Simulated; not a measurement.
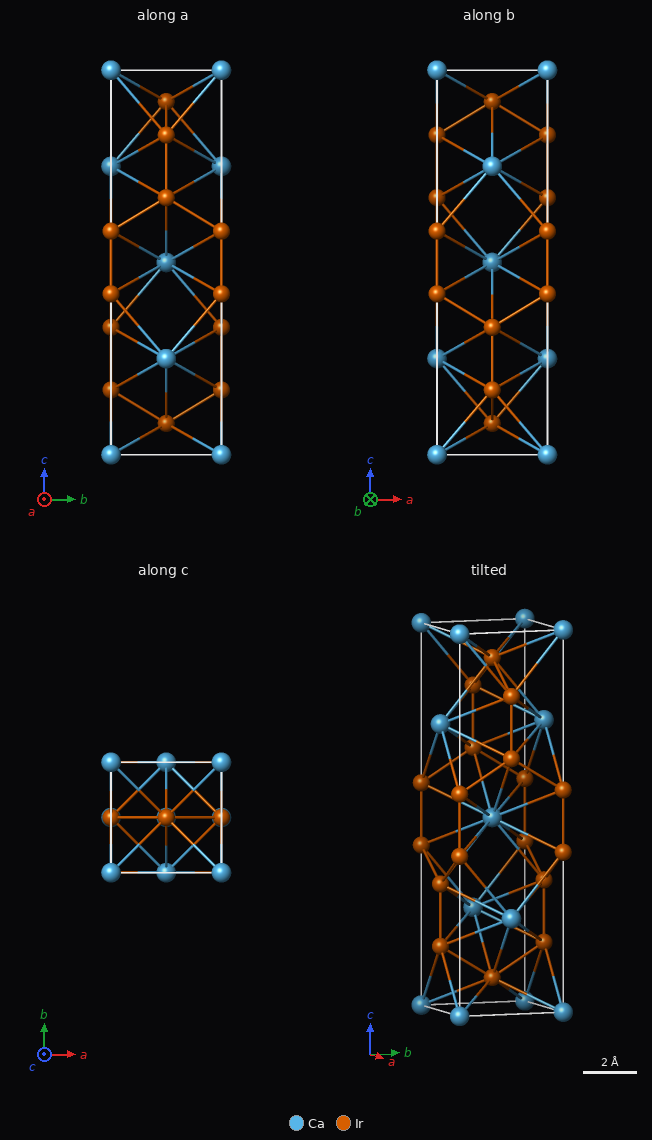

Figure: ball-and-stick view along the a axis, along the b axis, along the c axis and slightly off an axis. The box is the conventional unit cell; atoms on or close to its faces, edges and corners are drawn wherever they repeat.

Lattice parameters: a = 4.207 Å, b = 4.207 Å, c = 14.653 Å, α = 90.00°, β = 90.00°, γ = 90.00°.

### Convert the drawing into a table of Wyckoff sites, with free fractional coordinates to two decimals.

Space group I4_1/amd:1 (No. 141).
| atom | site | x | y | z |
| --- | --- | --- | --- | --- |
| Ca | 4a | 0.00 | 0.00 | 0.00 |
| Ir | 8e | 0.00 | 0.00 | 0.42 |

Starting structure: a structure type filled with these elements by a generator (whether the compound takes this form wasn't checked). A relaxation with the program, DFT PBE, scalar-relativistic, plane waves, PAW gave the geometry drawn.

The PBE cell relaxation behind this (6 atoms in its input) needed 3.6 min on one thread of Intel Xeon at 2.8 GHz (Skylake/Cascade Lake), with a peak memory of 0.96 GiB. The host was shared, and the program was a development build.
